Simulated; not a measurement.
Geometry relaxation of Al3InAs4 (part 2 of 2)

Al3InAs4 (I-42m, 8 atoms in the cell); DFT PBE, scalar-relativistic, plane waves, PAW, no spin polarisation; cutoff 420 eV, 4×4×4 k-mesh, Gaussian smearing of 0.1 eV. The structure was made by a generator, so it may or may not be a known phase.

Geometry of the input (Å; fractional positions):
```
-2.7581  2.7581  5.5162
2.7581  -2.7581  5.5162
2.7581  2.7581  -5.5162
Al 0.0000  0.0000  0.0000
Al 0.2500  0.7500  0.5000
Al 0.7500  0.2500  0.5000
In 0.5000  0.5000  0.0000
As 0.6250  0.6250  0.5000
As 0.1250  0.1250  0.5000
As 0.8750  0.3750  0.0000
As 0.3750  0.8750  -0.0000
```

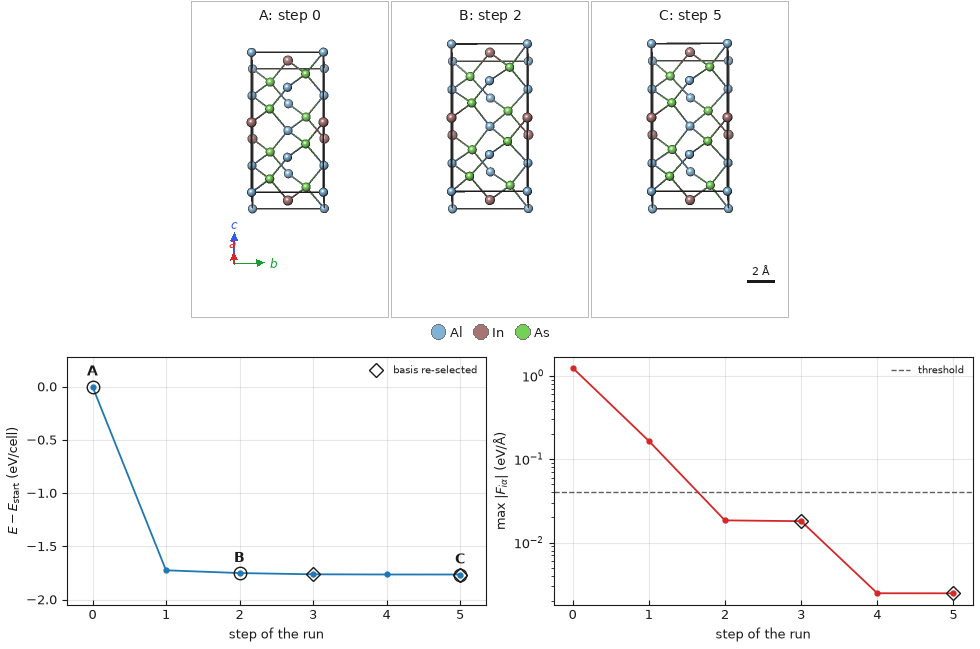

Frames of the relaxation (ball-and-stick view of the cell 2 times as large as that of the calculation, set on its symmetry axes, seen at an oblique angle) above the curves, on which the letters mark them (the first geometry is step 0 here and step 1 in the log).

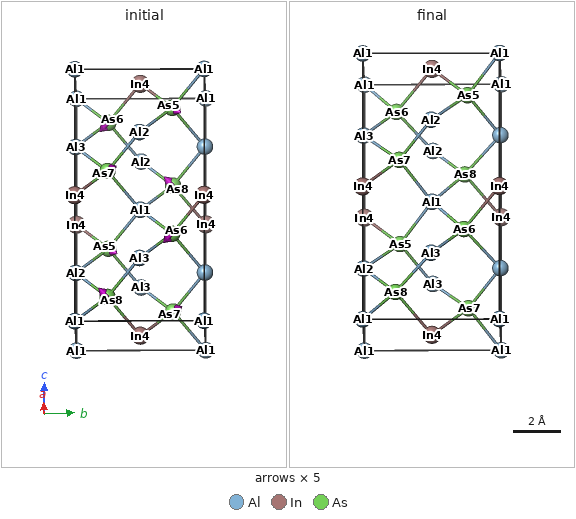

Before (left) and after (right) the relaxation, at one scale (ball-and-stick view of the cell 2 times as large as that of the calculation, set on its symmetry axes, seen at an oblique angle). The pink arrows give the displacements (without the part carried along by the change of the cell), magnified 5 times. The largest moves relative to the cell, 0.13 Å, are those of As5, As6, As7 and As8. Al and In stay in place. The volume changes by +18.2 %, with a = b 5.516 → 5.836 Å (+5.8 %), c 11.032 → 11.652 Å (+5.6 %). Among the contacts that change: In4–As5 2.389 → 2.653 Å, Al2–As5 2.389 → 2.492 Å, Al1–As5 2.389 → 2.475 Å. Among the angles that change: As5–Al1–As6 109.5° → 104.2°, Al2–As7–In4 109.5° → 106.5°, Al1–As7–Al2 109.5° → 112.2°. The space group stays I-42m (No. 121). The energy falls by 1.765 eV per cell of the calculation in 3 geometry steps. The largest force component goes from 1.2 to 0.0025 eV/Å. Pressure: 16.39 GPa at the start and 0.03 GPa at the end. The energy change given includes the shifts at the re-selections in mid-walk, which come without any move. A last SCF at the same geometry on a re-selected plane-wave basis shifts the energy by −0.2 meV per cell of the calculation. (Atoms are counted from 1 in the order of the input.)

```
basis re-selected at this cell: Δ(F+E_penalty+E_count) = -2.185e-4 eV, ΔP = +0.001 GPa vs the last step (what re-selecting the basis moved, of the pressure what is left beyond the Pulay correction that the steps carried, after the strain that the cell walked since its last selection, with what the two solves' SCF thresholds leave and, on support functions, any second-order correction that the steps lacked; it is no measure of the basis error at this ecutwfc). This SCF's stress stands 3.34e-2 GPa from its target on what of the cell is left free (relax.cell.stress_tol is 4.00e-1 GPa) and its largest allowed force component is 2.46e-3 eV/Å (relax.f_tol is 4.00e-2 eV/Å): within both
SCF converged after 4 iterations
Free energy (F): -26638.260178 eV
Harris-Foulkes:  -26638.260178 eV  (|F-HF|=6.82e-9)
Internal energy: -26638.260178 eV  (E = F + TS)
E sigma→0 (E₀):  -26638.260178 eV
Fermi energy:    6.941562 eV
--- Per-component energies (eV) ---
  E_band       = -1145.548802
  E_kinetic    = 722.887677
  E_local      = -9872.651764  (includes V_loc(G=0)·N_el)
  E_nonlocal   = -2283.529798
  E_hartree    = 5089.449118
  E_xc         = -649.812081
  E_vxc        = -501.292481  (∫ρ·V_xc dr)
  E_paw        = -12899.932585  (= ΣΔE_a)
  E_vpaw       = 610.138762  (= ΣTr[D̂ρ^β])
  E_aug_tail   = 0.000055  (compensation charges beyond the density's cutoff)
  E_ewald      = -6744.670801
  E_smearing   = -0.000000  (= −TS)
  E_closure    = -0.000000  (closes the sum)
  Σ components = -26638.260178   (vs F -26638.260178, Δ=0.00e0)
--- Forces (eV/Å), atoms counted from 1 ---
  atom   1  Al    -0.00000000    -0.00000000    -0.00000000
  atom   2  Al    -0.00000000    -0.00000000    -0.00000000
  atom   3  Al    -0.00000000     0.00000000    -0.00000000
  atom   4  In     0.00000000     0.00000000     0.00000000
  atom   5  As     0.00090013     0.00090013    -0.00246022
  atom   6  As    -0.00090013    -0.00090013    -0.00246022
  atom   7  As    -0.00090013     0.00090013     0.00246022
  atom   8  As     0.00090013    -0.00090013     0.00246022
  max |Σ_I F_I| component: 2.82e-17 eV/Å
--- Stress (GPa, compression-positive) ---
        0.033381      -0.000000       0.000000
       -0.000000       0.033381       0.000000
       -0.000000      -0.000000       0.026418
  P = ⅓ Tr σ = 0.0311 GPa (0.311 kbar)
--- Band table (eV; the first three rows and the last of 13) ---
  k-point 0: bands = ["-28.1629", "-28.1629", "-28.1622", "-28.1622", "-28.1531", "-28.1530", "-28.1530", "-28.1529", "-28.1507", "-28.1506", "-28.1495", "-28.1495", "-28.1358", "-28.1358", "-28.1354", "-28.1354", "-28.1352", "-28.1351", "-28.1349", "-28.1349", "-7.6913", "-7.6885", "-7.6885", "-7.5785", "-7.5745", "-5.2739", "-3.4358", "-3.3963", "-3.3963", "0.9952", "1.2164", "1.2724", "3.3348", "3.4801", "3.6285", "3.6285", "4.2980", "4.2980", "6.2802", "6.3623", "6.3623", "7.5149", "7.9779", "8.4617", "10.4802", "10.4802", "10.5257", "10.7544", "10.7544", "11.4225"]
  k-point 1: bands = ["-28.1628", "-28.1627", "-28.1624", "-28.1623", "-28.1531", "-28.1531", "-28.1530", "-28.1529", "-28.1506", "-28.1504", "-28.1498", "-28.1496", "-28.1358", "-28.1355", "-28.1355", "-28.1353", "-28.1353", "-28.1352", "-28.1350", "-28.1349", "-7.6950", "-7.6912", "-7.6904", "-7.5770", "-7.5737", "-4.8943", "-3.7150", "-3.6707", "-3.4567", "1.1326", "1.2034", "1.2117", "3.1319", "3.7001", "3.7849", "3.9117", "4.5312", "4.8983", "4.9439", "5.3576", "6.1962", "8.5242", "9.1040", "9.7068", "9.8429", "10.3958", "10.5730", "10.6453", "10.9156", "11.1854"]
  k-point 2: bands = ["-28.1626", "-28.1626", "-28.1625", "-28.1625", "-28.1531", "-28.1531", "-28.1531", "-28.1528", "-28.1506", "-28.1506", "-28.1496", "-28.1496", "-28.1358", "-28.1357", "-28.1354", "-28.1353", "-28.1353", "-28.1352", "-28.1350", "-28.1349", "-7.6998", "-7.6941", "-7.6907", "-7.5755", "-7.5730", "-4.0427", "-3.9765", "-3.9743", "-3.8991", "0.8623", "0.9992", "1.8189", "1.8548", "3.5696", "3.7129", "5.2391", "5.3839", "5.4036", "5.5675", "5.7443", "5.7570", "7.9024", "8.1446", "9.3079", "9.7464", "10.8049", "10.9711", "11.0209", "11.0332", "11.6993"]
  k-point 12: bands = ["-28.1633", "-28.1625", "-28.1622", "-28.1622", "-28.1535", "-28.1530", "-28.1530", "-28.1526", "-28.1508", "-28.1504", "-28.1495", "-28.1495", "-28.1361", "-28.1355", "-28.1355", "-28.1354", "-28.1354", "-28.1349", "-28.1349", "-28.1347", "-7.6954", "-7.6867", "-7.6867", "-7.5789", "-7.5744", "-4.5617", "-4.5097", "-3.4300", "-3.4300", "0.9644", "1.0050", "2.8906", "3.1785", "4.1875", "4.2312", "4.2312", "4.4316", "4.8508", "4.8508", "5.3115", "5.3115", "7.9533", "7.9533", "8.1337", "8.7586", "8.8944", "8.9994", "9.6580", "10.1673", "12.8483"]
--- Relaxed structure (4 steps of the walk, 4 accepted, 2 SCFs on fresh bases) ---
  F+E_penalty+E_count = -26638.26017834 eV   max|allowed force component| = 2.460e-3 eV/Å   (the final SCF, on the basis selected at the relaxed cell)
  cell:  # Å, volume = 198.4091 Å³
    - [-2.9179097887450993, 2.9179097887450993, 5.825831590481264]
    - [2.9179097887450993, -2.9179097887450993, 5.825831590481264]
    - [2.9179097887450993, 2.9179097887450993, -5.825831590481264]
  atoms:
    - { symbol: Al, position: [-7.714571617581048e-19, 1.7443776587524153e-19, -3.0219500285428817e-19] }
    - { symbol: Al, position: [0.24999999999999992, 0.75, 0.5000000000000001] }
    - { symbol: Al, position: [0.75, 0.24999999999999992, 0.5000000000000001] }
    - { symbol: In, position: [0.4999999999999999, 0.4999999999999999, -3.021950028542898e-19] }
    - { symbol: As, position: [0.6329355058454136, 0.6329355058454136, 0.5268592879036292] }
    - { symbol: As, position: [0.10607621794178435, 0.10607621794178435, 0.47314071209637076] }
    - { symbol: As, position: [0.8939237820582157, 0.3670644941545863, 0.0] }
    - { symbol: As, position: [0.36706449415458636, 0.8939237820582155, 0.0] }
```

### Trajectory as extended XYZ (Å, eV, eV/Å), 6 frames, from step=1 to step=6
```
8
Lattice="-2.7581 2.7581 5.5162 2.7581 -2.7581 5.5162 2.7581 2.7581 -5.5162" Properties=species:S:1:pos:R:3:forces:R:3 step=1 energy=-26636.49519 pressure_GPa=16.39
Al    0.0000    0.0000    0.0000    0.0000   0.0000   0.0000
Al    2.7581    0.0000    2.7581    0.0000   0.0000   0.0000
Al    0.0000    2.7581    2.7581    0.0000   0.0000   0.0000
In    0.0000    0.0000    5.5162    0.0000   0.0000   0.0000
As    1.3790    1.3790    4.1371    1.2468   1.2468  -1.2227
As    1.3790    1.3790   -1.3790   -1.2468  -1.2468  -1.2227
As   -1.3790    1.3790    6.8952   -1.2468   1.2468   1.2227
As    1.3790   -1.3790    6.8952    1.2468  -1.2468   1.2227
8
Lattice="-2.8926 2.8926 5.7829 2.8926 -2.8926 5.7829 2.8926 2.8926 -5.7829" Properties=species:S:1:pos:R:3:forces:R:3 step=2 energy=-26638.22056 pressure_GPa=1.60
Al    0.0000    0.0000    0.0000    0.0000   0.0000   0.0000
Al    2.8926    0.0000    2.8914    0.0000   0.0000   0.0000
Al    0.0000    2.8926    2.8914    0.0000   0.0000   0.0000
In    0.0000    0.0000    5.7829    0.0000   0.0000   0.0000
As    1.5268    1.5268    4.2584   -0.0115  -0.0115   0.1656
As    1.3658    1.3658   -1.5245    0.0115   0.0115   0.1656
As   -1.5268    1.5268    7.3074    0.0115  -0.0115  -0.1656
As    1.5268   -1.5268    7.3074   -0.0115   0.0115  -0.1656
8
Lattice="-2.9125 2.9125 5.8101 2.9125 -2.9125 5.8101 2.9125 2.9125 -5.8101" Properties=species:S:1:pos:R:3:forces:R:3 step=3 energy=-26638.24667 pressure_GPa=0.37
Al    0.0000    0.0000    0.0000    0.0000   0.0000   0.0000
Al    2.9125    0.0000    2.9051    0.0000   0.0000   0.0000
Al    0.0000    2.9125    2.9051    0.0000   0.0000   0.0000
In    0.0000    0.0000    5.8101    0.0000   0.0000   0.0000
As    1.5355    1.5355    4.2915   -0.0066  -0.0066   0.0184
As    1.3770    1.3770   -1.5186    0.0066   0.0066   0.0184
As   -1.5355    1.5355    7.3287    0.0066  -0.0066  -0.0184
As    1.5355   -1.5355    7.3287   -0.0066   0.0066  -0.0184
8
Lattice="-2.9125 2.9125 5.8101 2.9125 -2.9125 5.8101 2.9125 2.9125 -5.8101" Properties=species:S:1:pos:R:3:forces:R:3 step=4 energy=-26638.25826 pressure_GPa=0.44
Al    0.0000    0.0000    0.0000    0.0000   0.0000   0.0000
Al    2.9125    0.0000    2.9051    0.0000   0.0000   0.0000
Al    0.0000    2.9125    2.9051    0.0000   0.0000   0.0000
In    0.0000    0.0000    5.8101    0.0000   0.0000   0.0000
As    1.5355    1.5355    4.2915   -0.0063  -0.0063   0.0180
As    1.3770    1.3770   -1.5186    0.0063   0.0063   0.0180
As   -1.5355    1.5355    7.3287    0.0063  -0.0063  -0.0180
As    1.5355   -1.5355    7.3287   -0.0063   0.0063  -0.0180
8
Lattice="-2.9179 2.9179 5.8258 2.9179 -2.9179 5.8258 2.9179 2.9179 -5.8258" Properties=species:S:1:pos:R:3:forces:R:3 step=5 energy=-26638.25996 pressure_GPa=0.03
Al    0.0000    0.0000    0.0000    0.0000   0.0000   0.0000
Al    2.9179    0.0000    2.9129    0.0000   0.0000   0.0000
Al    0.0000    2.9179    2.9129    0.0000   0.0000   0.0000
In    0.0000    0.0000    5.8258    0.0000   0.0000   0.0000
As    1.5373    1.5373    4.3054    0.0009   0.0009  -0.0025
As    1.3806    1.3806   -1.5205   -0.0009  -0.0009  -0.0025
As   -1.5373    1.5373    7.3463   -0.0009   0.0009   0.0025
As    1.5373   -1.5373    7.3463    0.0009  -0.0009   0.0025
8
Lattice="-2.9179 2.9179 5.8258 2.9179 -2.9179 5.8258 2.9179 2.9179 -5.8258" Properties=species:S:1:pos:R:3:forces:R:3 step=6 energy=-26638.26018 pressure_GPa=0.03
Al    0.0000    0.0000    0.0000    0.0000   0.0000   0.0000
Al    2.9179    0.0000    2.9129    0.0000   0.0000   0.0000
Al    0.0000    2.9179    2.9129    0.0000   0.0000   0.0000
In    0.0000    0.0000    5.8258    0.0000   0.0000   0.0000
As    1.5373    1.5373    4.3054    0.0009   0.0009  -0.0025
As    1.3806    1.3806   -1.5205   -0.0009  -0.0009  -0.0025
As   -1.5373    1.5373    7.3463   -0.0009   0.0009   0.0025
As    1.5373   -1.5373    7.3463    0.0009  -0.0009   0.0025
```

### Results in brief

- outcome: converged
- space group (tolerance 0.01 Å): I-42m (121)
- electrons treated: 82
- free energy: −26638.2602 eV
- Fermi energy: 6.942 eV
- gap on the k-point mesh: 1.15 eV
- pressure: 0.03 GPa
- final volume: 198.41 Å³
- largest force (length of the vector) at the end: 0.003 eV/Å
- final cell: a = 7.139 Å, b = 7.139 Å, c = 7.139 Å, α = 131.75°, β = 131.75°, γ = 70.62°
- hardware: 1 thread of Intel Xeon @ 2.50GHz (Skylake/Cascade Lake), 189 GiB of memory available, shared host
- wall time: 1.9 min
- peak memory: 0.51 GiB
